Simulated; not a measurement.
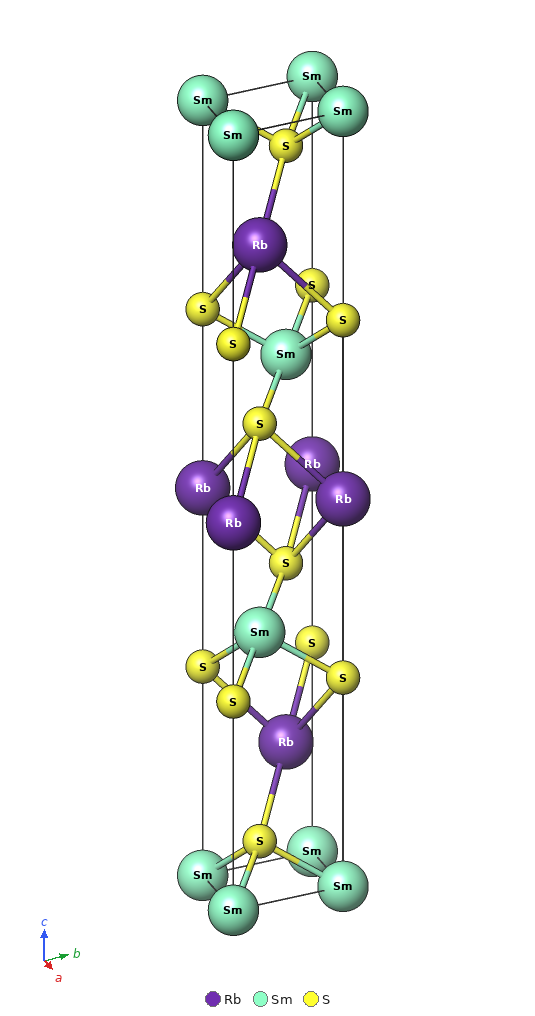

View slightly off an axis, drawn as a ball-and-stick model. The lines enclose the conventional unit cell; boundary atoms appear with their images.

Treated as bonds: Rb–S up to 4.23 Å, S–Sm up to 3.58 Å (cut-off distances).

Question: What composition does the cell have?

Answer: RbSmS2. The cell holds 3 Rb, 3 Sm, 6 S, counting shared atoms by their share.

Question: Identify the Bravais lattice.

Answer: Rhombohedral (trigonal R) lattice; the crystal system is trigonal.

Question: What is the Hermann-Mauguin symbol of the space group?

Answer: R-3m (No. 166), with Rb on 3b, Sm on 3a and S on 6c.

Question: What is the name of this structure type?

Answer: Α-NaFeO₂ type.

Question: Describe the bonded network.

Answer: With all bonds counted the structure is a three-dimensional framework. Leaving out the bonds to Rb, what remains is SmS2 layers parallel to (001).

Source of the structure: a structure type known for this compound. Earlier steps of the study may have refined or changed the cell and positions. It was set up as input for a calculation with the program.

Run time: the PBE single point behind this (8 atoms in its input) was stopped at its time limit after 3.5 min of wall time on 2 threads of Arm Neoverse V2, with a peak memory of 1.9 GiB. The host was shared, so the time is rough. The program was a development build.
